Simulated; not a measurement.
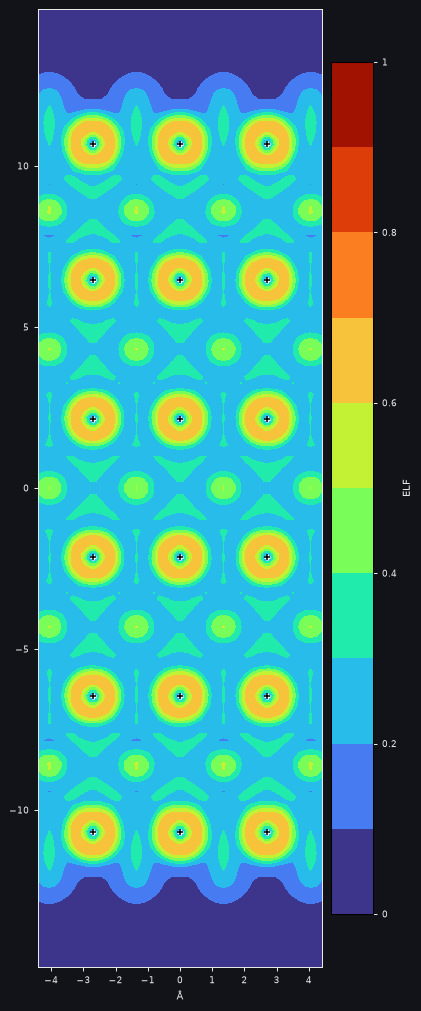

The ELF on a plane through atoms (crosses mark nuclei in the plane).

The calculation used DFT PBE, scalar-relativistic, plane waves, PAW.

Candidates:
A. Ru (slab), a = 2.71 Å, b = 2.71 Å, c = 38.81 Å, α = 90.00°, β = 90.00°, γ = 60.00°. Computed without spin polarisation.
B. InAs, a = 5.43 Å, b = 5.43 Å, c = 2.99 Å, α = 90.00°, β = 90.00°, γ = 90.00°. Space group I-4m2; a generated structure, not necessarily the stable one; computed pressure about 4 GPa in this cell.
C. Li, a = 3.44 Å, b = 3.44 Å, c = 3.44 Å, α = 90.00°, β = 90.00°, γ = 90.00°. Space group Im-3m; a generated structure, not necessarily the stable one.

Q: Which system is this?

A: Candidate A: Ru on the (010) plane of the calculation cell, a cut from vacuum to vacuum, which holds Ru. Ru–Ru (2.71 Å): the ELF is about 0.30 at the midpoint.

Wall times: PBE relaxation (11 atoms), 37 s on 4 threads; PBE cell relaxation (2 runs, 2 atoms), 3.5 s to 1.7 min each on 2 to 4 threads. They ran on various AMD EPYC and Intel Xeon processors. Each time covers all that its run computed. The hosts were shared, and the program was a development build.
